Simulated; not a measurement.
# What a change does: single-point calculation on YbNi2

System: YbNi2 (12 atoms in the cell).
Method of run A: DFT PBEsol, scalar-relativistic, plane waves, PAW, no spin polarisation.

The structure was built on a prototype by a generator; it need not be a known phase. Text and figures count atoms from 1; the logs count them from 0 in places.

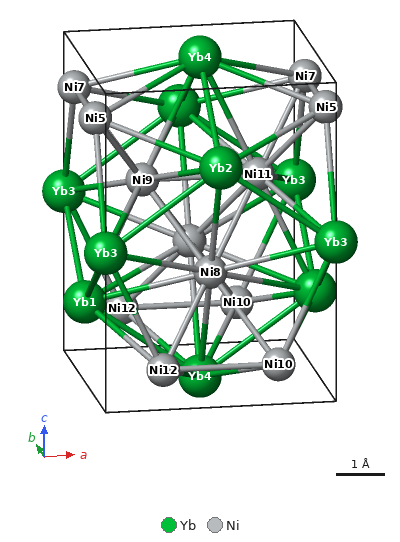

Figure 1. The structure as given in the input (ball-and-stick view of the cell of the calculation, seen slightly off an axis; atoms are numbered from 1 in the order of the input). An atom can appear more than once, as a periodic image. Near neighbours in the periodic cell (some may lie outside the picture): Yb has 12 Ni at 2.90 Å and 4 Yb at 3.03 Å; Ni has 6 Ni at 2.47 Å and 6 Yb at 2.90 Å.

### Input file, run A
```yaml
crystal:
  lattice:
    - [0.0, -3.499656217, 3.499656217]
    - [0.0, 3.499656217, 3.499656217]
    - [-6.999312434, 0.0, 0.0]
  atoms:
    - { symbol: Yb, position: [0.0, 0.5, 0.25] }
    - { symbol: Yb, position: [0.5, 0.0, 0.75] }
    - { symbol: Yb, position: [0.0, 1.0, 0.5] }
    - { symbol: Yb, position: [0.5, 0.5, 0.0] }
    - { symbol: Ni, position: [0.0, 0.25, 0.875] }
    - { symbol: Ni, position: [0.5, 0.75, 0.375] }
    - { symbol: Ni, position: [0.0, 0.75, 0.875] }
    - { symbol: Ni, position: [0.5, 0.25, 0.375] }
    - { symbol: Ni, position: [0.25, 0.5, 0.625] }
    - { symbol: Ni, position: [0.75, 0.0, 0.125] }
    - { symbol: Ni, position: [0.75, 0.5, 0.625] }
    - { symbol: Ni, position: [0.25, 0.0, 0.125] }
basis:
  ecutwfc: 420
kpoints:
  mp_grid: { grid: [4, 4, 4] }
hamiltonian:
  xc: pbesol
scf:
  occupations: { method: gaussian, width: 0.05 }
output:
  forces: true
  stress: true
  eigenvalues: true
```

Launched with:
```bash
dft run input.yaml --threads 8 --pin off --max-ram 14336MiB --backend cpu --events-out ev --progress --plain --runs-dir out
```

Hardware: 8 threads of Arm Neoverse V2, 24 GiB of memory available, shared host.

### Output, shortened to warnings, some set-up lines, iterations and results (run A)
```
Basis set: ecut = 420 eV, 3347 PW (Γ), exchange–correlation on 72×72×96 points (8 copies of the dense FFT grid, shifted against one another)
Symmetry: 32 space group operations
k-points: 18 of 64
Initial density: superposition of atomic densities (neutral atoms: chi_scale 0, normalization atom), corrected by the library's trained network
[...]
SCF iter   1: F=—  HF=-101150.315598 eV  |F-HF|=—  |Δ(HF+E_count)|=         —  Δρ=5.53e-2  dr2=4.75e0  ethr=1.77e-3  ⟨swp⟩=5.3  Hψ=10580  notcnv=0  defer=87
SCF iter   2: F=—  HF=-101150.090949 eV  |F-HF|=—  |Δ(HF+E_count)|=   2.25e-1  Δρ=1.62e-2  dr2=4.90e-1  ethr=1.77e-3  ⟨swp⟩=2.1  Hψ=3575  notcnv=0  defer=302
SCF iter   3: F=—  HF=-101150.055618 eV  |F-HF|=—  |Δ(HF+E_count)|=   3.53e-2  Δρ=2.18e-3  dr2=1.00e-2  ethr=2.04e-4  ⟨swp⟩=2.4  Hψ=4463  notcnv=0  defer=303
SCF iter   4: F=—  HF=-101150.055575 eV  |F-HF|=—  |Δ(HF+E_count)|=   4.31e-5  Δρ=7.93e-4  dr2=1.29e-3  ethr=4.17e-6  ⟨swp⟩=2.0  Hψ=4109  notcnv=0  defer=303
SCF iter   5: F=—  HF=-101150.056215 eV  |F-HF|=—  |Δ(HF+E_count)|=   6.41e-4  Δρ=1.18e-3  dr2=1.90e-3  ethr=5.38e-7  ⟨swp⟩=2.0  Hψ=4349  notcnv=0  defer=303
SCF iter   6: F=—  HF=-101150.056028 eV  |F-HF|=—  |Δ(HF+E_count)|=   1.87e-4  Δρ=4.23e-4  dr2=2.80e-4  ethr=5.38e-7  ⟨swp⟩=2.2  Hψ=3545  notcnv=0  defer=303
SCF iter   7: F=—  HF=-101150.056039 eV  |F-HF|=—  |Δ(HF+E_count)|=   1.13e-5  Δρ=1.33e-4  dr2=1.32e-5  ethr=1.17e-7  ⟨swp⟩=2.1  Hψ=4037  notcnv=0  defer=303
SCF iter   8: F=—  HF=-101150.056034 eV  |F-HF|=—  |Δ(HF+E_count)|=   5.40e-6  Δρ=1.19e-4  dr2=2.84e-5  ethr=5.49e-9  ⟨swp⟩=2.7  Hψ=4403  notcnv=0  defer=303
SCF iter   9: F=—  HF=-101150.056032 eV  |F-HF|=—  |Δ(HF+E_count)|=   1.62e-6  Δρ=5.17e-5  dr2=3.50e-6  ethr=5.49e-9  ⟨swp⟩=2.4  Hψ=3806  notcnv=0  defer=303
SCF iter  10: F=—  HF=-101150.056032 eV  |F-HF|=—  |Δ(HF+E_count)|=   7.35e-8  Δρ=1.40e-5  dr2=2.17e-7  ethr=1.46e-9  ⟨swp⟩=1.4  Hψ=2431  notcnv=0  defer=303
SCF iter  11: F=-101150.056032 eV  HF=-101150.056032 eV  |F-HF|=4.95e-9  |Δ(HF+E_count)|=   1.99e-9  Δρ=2.19e-6  dr2=6.71e-9  ethr=4.17e-11  ⟨swp⟩=11.8  Hψ=14967  notcnv=0
SCF 1 converged in 11 iterations: F = -101150.056032 eV  dr2 = 6.71e-9
SCF converged after 11 iterations
Free energy (F): -101150.056032 eV
Harris-Foulkes:  -101150.056032 eV  (|F-HF|=4.95e-9)
Internal energy: -101150.032616 eV  (E = F + TS)
E sigma→0 (E₀):  -101150.044324 eV
Entropy (-TS):   -0.023416 eV (-1.951 meV/atom)
Fermi energy:    18.140124 eV
--- Per-component energies (eV) ---
  E_band       = -1488.055915
  E_kinetic    = 3744.156017
  E_local      = -48147.672107  (includes V_loc(G=0)·N_el)
  E_nonlocal   = 7240.693861
  E_hartree    = 20537.543208
  E_xc         = -1348.132988
  E_vxc        = -1717.480569  (∫ρ·V_xc dr)
  E_paw        = -41674.443802  (= ΣΔE_a)
  E_vpaw       = -3682.852703  (= ΣTr[D̂ρ^β])
  E_aug_tail   = 0.003878  (compensation charges beyond the density's cutoff)
  E_ewald      = -41508.275770
  E_core_change = 6.095087  (= ΣΔE_core)
  E_smearing   = -0.023416  (= −TS)
  E_closure    = -0.000000  (closes the sum)
  Σ components = -101150.056032   (vs F -101150.056032, Δ=0.00e0)
--- Forces (eV/Å), atoms counted from 1 ---
  atom   1  Yb     0.00000000    -0.00000000    -0.00000000
  atom   2  Yb    -0.00000000    -0.00000000    -0.00000000
  atom   3  Yb     0.00000000    -0.00000000    -0.00000000
  atom   4  Yb    -0.00000000    -0.00000000    -0.00000000
  atom   5  Ni    -0.00000000    -0.00000000    -0.00000000
  atom   6  Ni    -0.00000000    -0.00000000    -0.00000000
  atom   7  Ni     0.00000000    -0.00000000    -0.00000000
  atom   8  Ni     0.00000000     0.00000000    -0.00000000
  atom   9  Ni     0.00000000     0.00000000    -0.00000000
  atom  10  Ni     0.00000000     0.00000000     0.00000000
  atom  11  Ni     0.00000000     0.00000000     0.00000000
  atom  12  Ni     0.00000000     0.00000000    -0.00000000
  max |Σ_I F_I| component: 1.73e-18 eV/Å
--- Stress (GPa, compression-positive) ---
       -0.179959       0.000000       0.000000
        0.000000      -0.000507      -0.000000
        0.000000      -0.000000      -0.000507
  P = ⅓ Tr σ = -0.0603 GPa (-0.603 kbar)
```

The input of run B differs as follows (lines with − go, lines with + come):
```diff
-  ecutwfc: 420
+  xc_grid: 4
-  xc: pbesol
+  xc: lda
```

Predict how the results change.

The total energies belong to different methods, so their difference says nothing on which is more stable or more accurate. The pressure goes from −0.06 to −5.53 GPa. The functional changes from PBEsol to LDA. The number of SCF iterations is the same.

### Output, shortened to warnings, some set-up lines, iterations and results (run B)
```
Basis set: ecut = 420 eV, 3347 PW (Γ), exchange–correlation on 144×144×192 points (64 copies of the dense FFT grid, shifted against one another)
Symmetry: 32 space group operations
k-points: 18 of 64
Initial density: superposition of atomic densities (neutral atoms: chi_scale 0, normalization atom), corrected by the library's trained network
[...]
SCF iter   1: F=—  HF=-100434.727626 eV  |F-HF|=—  |Δ(HF+E_count)|=         —  Δρ=5.58e-2  dr2=4.69e0  ethr=1.77e-3  ⟨swp⟩=5.3  Hψ=10579  notcnv=0  defer=84
SCF iter   2: F=—  HF=-100434.485308 eV  |F-HF|=—  |Δ(HF+E_count)|=   2.42e-1  Δρ=1.15e-2  dr2=2.05e-1  ethr=1.77e-3  ⟨swp⟩=2.4  Hψ=3831  notcnv=0  defer=299
SCF iter   3: F=—  HF=-100434.458491 eV  |F-HF|=—  |Δ(HF+E_count)|=   2.68e-2  Δρ=2.61e-3  dr2=1.24e-2  ethr=8.53e-5  ⟨swp⟩=2.2  Hψ=4518  notcnv=0  defer=299
SCF iter   4: F=—  HF=-100434.457246 eV  |F-HF|=—  |Δ(HF+E_count)|=   1.24e-3  Δρ=8.17e-4  dr2=1.22e-3  ethr=5.16e-6  ⟨swp⟩=2.0  Hψ=4032  notcnv=0  defer=299
SCF iter   5: F=—  HF=-100434.458228 eV  |F-HF|=—  |Δ(HF+E_count)|=   9.82e-4  Δρ=8.73e-4  dr2=1.14e-3  ethr=5.08e-7  ⟨swp⟩=2.0  Hψ=4393  notcnv=0  defer=299
SCF iter   6: F=—  HF=-100434.458094 eV  |F-HF|=—  |Δ(HF+E_count)|=   1.34e-4  Δρ=3.09e-4  dr2=9.61e-5  ethr=4.73e-7  ⟨swp⟩=2.3  Hψ=3778  notcnv=0  defer=299
SCF iter   7: F=—  HF=-100434.458112 eV  |F-HF|=—  |Δ(HF+E_count)|=   1.80e-5  Δρ=2.21e-4  dr2=8.59e-5  ethr=4.00e-8  ⟨swp⟩=2.0  Hψ=4092  notcnv=0  defer=299
SCF iter   8: F=—  HF=-100434.458112 eV  |F-HF|=—  |Δ(HF+E_count)|=   3.59e-7  Δρ=7.34e-5  dr2=1.08e-5  ethr=3.58e-8  ⟨swp⟩=1.2  Hψ=2297  notcnv=0  defer=299
SCF iter   9: F=—  HF=-100434.458111 eV  |F-HF|=—  |Δ(HF+E_count)|=   8.19e-7  Δρ=6.57e-5  dr2=7.40e-6  ethr=4.49e-9  ⟨swp⟩=2.2  Hψ=3443  notcnv=0  defer=299
SCF iter  10: F=—  HF=-100434.458110 eV  |F-HF|=—  |Δ(HF+E_count)|=   6.60e-7  Δρ=6.65e-6  dr2=7.07e-8  ethr=4.17e-11  ⟨swp⟩=12.0  Hψ=18259  notcnv=0
SCF iter  11: F=-100434.458110 eV  HF=-100434.458110 eV  |F-HF|=1.16e-10  |Δ(HF+E_count)|=   1.53e-8  Δρ=1.42e-6  dr2=2.95e-9  ethr=2.95e-11  ⟨swp⟩=5.1  Hψ=10606  notcnv=0
SCF 1 converged in 11 iterations: F = -100434.458110 eV  dr2 = 2.95e-9
SCF converged after 11 iterations
Free energy (F): -100434.458110 eV
Harris-Foulkes:  -100434.458110 eV  (|F-HF|=1.16e-10)
Internal energy: -100434.434907 eV  (E = F + TS)
E sigma→0 (E₀):  -100434.446509 eV
Entropy (-TS):   -0.023203 eV (-1.934 meV/atom)
Fermi energy:    17.909267 eV
--- Per-component energies (eV) ---
  E_band       = -1523.277590
  E_kinetic    = 3747.113956
  E_local      = -48212.185793  (includes V_loc(G=0)·N_el)
  E_nonlocal   = 7281.982662
  E_hartree    = 20549.192188
  E_xc         = -1348.017152
  E_vxc        = -1718.819416  (∫ρ·V_xc dr)
  E_paw        = -40956.456472  (= ΣΔE_a)
  E_vpaw       = -3719.747376  (= ΣTr[D̂ρ^β])
  E_aug_tail   = 0.003449  (compensation charges beyond the density's cutoff)
  E_ewald      = -41508.275770
  E_core_change = 12.208025  (= ΣΔE_core)
  E_smearing   = -0.023203  (= −TS)
  E_closure    = -0.000000  (closes the sum)
  Σ components = -100434.458110   (vs F -100434.458110, Δ=0.00e0)
--- Forces (eV/Å), atoms counted from 1 ---
  atom   1  Yb    -0.00000000    -0.00000000     0.00000000
  atom   2  Yb    -0.00000000    -0.00000000     0.00000000
  atom   3  Yb    -0.00000000     0.00000000     0.00000000
  atom   4  Yb    -0.00000000     0.00000000     0.00000000
  atom   5  Ni     0.00000000    -0.00000000    -0.00000000
  atom   6  Ni     0.00000000    -0.00000000    -0.00000000
  atom   7  Ni     0.00000000    -0.00000000     0.00000000
  atom   8  Ni     0.00000000    -0.00000000     0.00000000
  atom   9  Ni     0.00000000     0.00000000     0.00000000
  atom  10  Ni     0.00000000     0.00000000     0.00000000
  atom  11  Ni     0.00000000     0.00000000     0.00000000
  atom  12  Ni     0.00000000     0.00000000     0.00000000
  max |Σ_I F_I| component: 3.99e-17 eV/Å
--- Stress (GPa, compression-positive) ---
       -5.668096       0.000000       0.000000
        0.000000      -5.463948      -0.000000
        0.000000      -0.000000      -5.463948
  P = ⅓ Tr σ = -5.5320 GPa (-55.320 kbar)
```

### The two runs side by side

| quantity | run A | run B |
| --- | --- | --- |
| outcome | converged | converged |
| free energy per atom (eV) | −8429.1713 | −8369.5382 |
| energy per atom, smearing taken to zero (eV) | −8429.1704 | −8369.5372 |
| gap on the mesh (eV) | 0.00 | 0.00 |
| pressure (GPa) | −0.06 | −5.53 |
| largest force (eV/Å) | 0.000 | 0.000 |
| SCF iterations | 11 | 11 |
| irreducible k-points | 18 | 18 |
| plane waves at Γ | 3347 | 3347 |
| wall time (shared host) | 5.2 s | 5.8 s |

For both runs: The run has no spin polarisation, so a magnetic state may lie lower. For run B: The cell is under a tension of 5.5 GPa at this level, so it is not at its volume of zero pressure.
